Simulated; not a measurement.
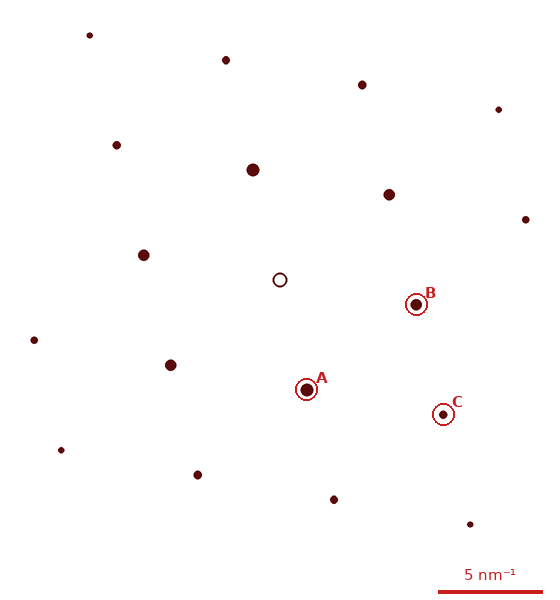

Simulated selected-area electron diffraction pattern (200 kV, kinematic approximation, thin crystal, B = 1 Å² for all atoms). The zone axis points towards the electron source and the pattern is seen from the source side.

The sample is Tl, space group Fd-3m (No. 227), a = 7.33 Å. Structure: the input geometry of an electronic-structure calculation (not necessarily at equilibrium); the starting structure was generated, so it need not be a known form of this composition.

Spot A is indexed 0 0 -4 and spot B -2 4 -2.

**Give hkl for C.**

C = A + B = -2 4 -6 (d = 0.980 Å).

**Which zone axis is this?**

The cross product of A and B is parallel to [210]; every spot obeys hu + kv + lw = 0.

The run behind this (2 atoms in its input) took 2.1 s of wall time on 2 threads (processor not recorded). The program was a development build.
